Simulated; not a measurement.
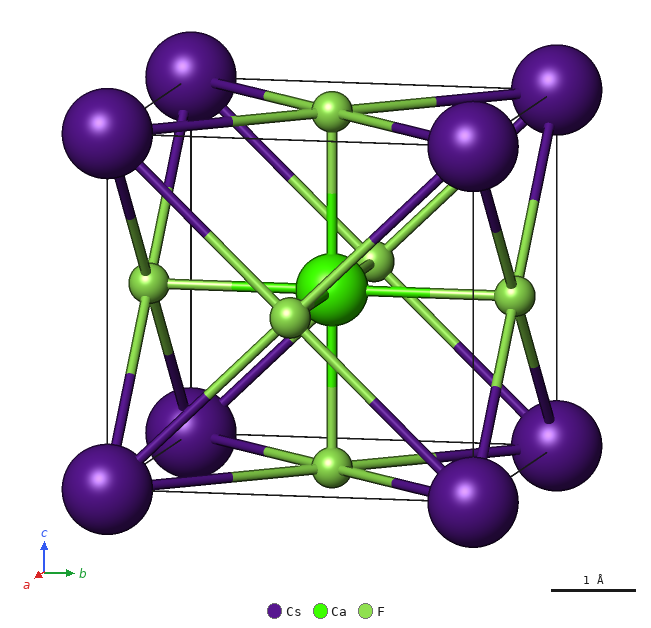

We look at a ball-and-stick model of the crystal slightly off an axis. One conventional unit cell is framed, with atoms on its boundary repeated.

CsCaF₃, space group P4/mmm (No. 123), a = 4.516 Å, b = 4.516 Å, c = 4.335 Å, α = 90.00°, β = 90.00°, γ = 90.00°. The initial geometry was a structure type filled with these elements by a generator (whether the compound takes this form wasn't checked). The cell was then strained or its atoms displaced on purpose. The program was used for an electronic-structure calculation on it.

This one geometry was computed with an electronic-structure code (DFT, plane waves, PAW) at three levels of theory: HSE06, PBE and r2SCAN. It was relaxed with r2SCAN and then strained.

### Which level gives the highest pressure at this volume, and what does that say about its equilibrium volume?

Highest: PBE (4.9 GPa), which points to the largest equilibrium volume. Lowest, with the smallest volume: r2SCAN (2.7 GPa). Levels within 0.5 GPa of each other can't be told apart.

### How does the band gap change with the level of theory?

PBE: a gap of 7.42 eV, direct; r2SCAN: a gap of 8.28 eV, direct; HSE06: a gap of 9.45 eV, direct.

### Collect the results in a table.

| level | cutoff (eV) | k-mesh of the run's cell | gap (eV) | pressure (GPa) |
| --- | --- | --- | --- | --- |
| HSE06 | 420 | 4×4×4 | 9.45 | 3.7 |
| PBE | 420 | 6×6×6 | 7.42 | 4.9 |
| r2SCAN | 500 | 6×6×6 | 8.28 | 2.7 |

Gaps are taken on the k-mesh, the band path or extra points of each run.

Wall times with 5 atoms in the input: PBE single point, 1.7 s; r2SCAN single point, 4.1 s; HSE06 single point, 30 s. They ran on 4 threads of Arm Neoverse V2. Launch command: `dft run input.yaml --threads 4 --pin off --max-ram 4608MiB --backend cpu --events-out ev --progress --plain --runs-dir out`. The times give a sense of scale, and aren't a controlled comparison. The hosts were shared with other jobs. The program was a development build.
